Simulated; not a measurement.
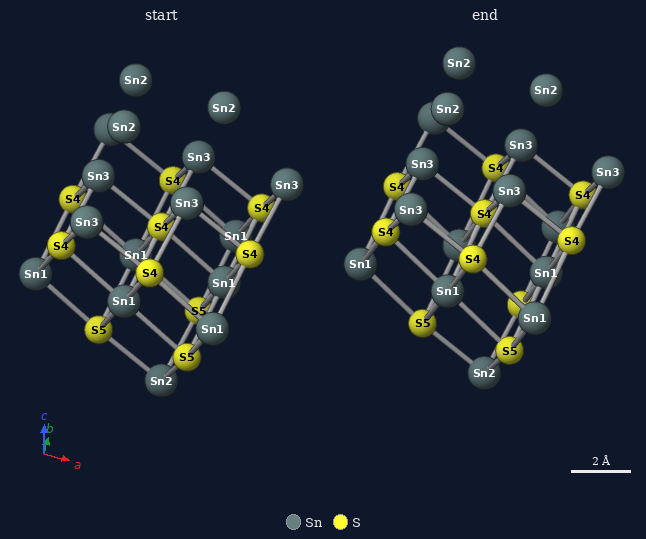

The structure of a crystal of Sn3S2 (built on the tetradymite_166 type) before (left) and after (right) a relaxation, at one scale.

Style: ball-and-stick. Shown: the atoms within 5.8 Å of the atom that moves most (axes of the conventional cell (3 times the calculation's cell)), from a free direction. Lengths and directions refer to the drawn axes.

Case: anti-tetradymite type (R-3m, No. 166).

These are results of DFT PBE, scalar-relativistic, plane waves, PAW, not measurements. Set-up: plane-wave cutoff 420 eV; k-point mesh 12 × 12 × 12; occupations gaussian; smearing width 0.1 eV; no spin polarisation; cell and atoms relaxed; force threshold 0.01 eV/Å; at most 80 steps.

### Summarise the run.

The largest moves relative to the cell, 0.058 Å, are those of S4 and S5. S4 goes along +c. Largest moves by element: S 0.058 Å, Sn 0.051 Å. Cell: a = b 3.733 → 3.676 Å (−1.5 %), c 31.146 → 32.253 Å (+3.6 %). Volume +0.4 %. Near-neighbour distances that change, for instance: Sn1–S4 2.935 → 3.001 Å, Sn2–S5 2.812 → 2.759 Å. Bond angles that change, for instance: S4–Sn1–S4 79.0° → 75.5°, S4–Sn1–S5 101.0° → 104.5°, Sn1–S5–Sn1 79.0° → 75.5°. The space group stays R-3m (No. 166). After 4 accepted moves (7 points after the start) the energy has fallen by 5.3 meV per cell of the calculation. Largest force component: 0.01 eV/Å at the start, 0.0026 eV/Å at the end. Pressure: 0.00 GPa at the start and 0.01 GPa at the end. The line search rejected the trial steps at points 2, 4 of the run, counted from 0. The SCF was repeated once at an unchanged geometry on a basis and grid sized afresh for the cell, which shifted the energy by 0.2 meV per cell of the calculation at most. The run took 7.6 min on 1 thread of Arm Neoverse V1, on a shared host, peak memory 0.79 GiB.
